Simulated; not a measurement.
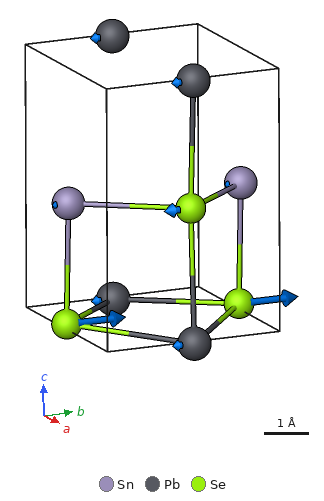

One vibrational mode of solid SnPbSe₂ (a generated structure) at the zone centre. The blue arrows are the displacements of the atoms (eigenvector over the root of the mass), of arbitrary overall length and sign. Style: ball-and-stick. Shown: the cell of the calculation, slightly off an axis.

These are results of DFT PBE, scalar-relativistic, plane waves, PAW, not measurements.

Input
```yaml
crystal:
  lattice:
    - [4.3850397391, 0.0, -0.000173127]
    - [0.0, 4.3353020678, 0.0]
    - [-0.0575374274, 0.0, 6.1868449038]
  atoms:
    - { symbol: Sn, position: [0.524571591, 0.0, 0.4840218812] }
    - { symbol: Pb, position: [0.0083563854, 0.5, 0.9937981059] }
    - { symbol: Se, position: [0.9706476546, 0.5, 0.5019485471] }
    - { symbol: Se, position: [0.4964243687, 0.0, 0.0202314657] }
basis:
  ecutwfc: 420
kpoints:
  mp_grid: { grid: [8, 8, 6] }
hamiltonian:
  xc: pbe
scf:
  occupations: { method: gaussian, width: 0.01 }
output:
  eigenvalues: true
phonons:
  method: dfpt
  eigenvectors: true
  qmesh: [2, 2, 1]
  temperatures: { t_max: 1000, t_step: 100 }
  qpath:
    path:
      - [0.0, 0.0, 0.0]
      - [0.0, 0.5, 0.0]
      - [0.0, 0.5, 0.5]
      - [0.0, 0.0, 0.5]
      - [0.0, 0.0, 0.0]
      - [-0.5, 0.0, 0.5]
      - [-0.5, 0.5, 0.5]
      - [0.0, 0.5, 0.0]
      - [-0.5, 0.5, 0.0]
      - [-0.5, 0.0, 0.0]
      - [0.0, 0.0, 0.0]
    npoints: 8
```

Command:
```bash
dft run input.yaml --threads 1 --pin off --max-ram 3072MiB --backend cpu --events-out ev --progress --plain --runs-dir out
```

Frequencies are those without the non-analytic (LO–TO) term.

**Give the symmetry, activity and frequency of this mode.**

This is the A″ mode at 74 cm⁻¹, optical level 6 of 9, counted from below, infrared- and Raman-active by symmetry. The Se (1a) sublattice moves against the Se (1b) and Pb and Sn sublattices, along b; the kinetic energy is shared as Se 90 %, Pb 9 %, Sn 1 %.

Timing: the PBE phonon run behind this took 21 min of wall time on one thread of Intel Xeon 6975P-C (Granite Rapids), with a peak memory of 1.7 GiB. The host was shared with other jobs. The program was a development build.
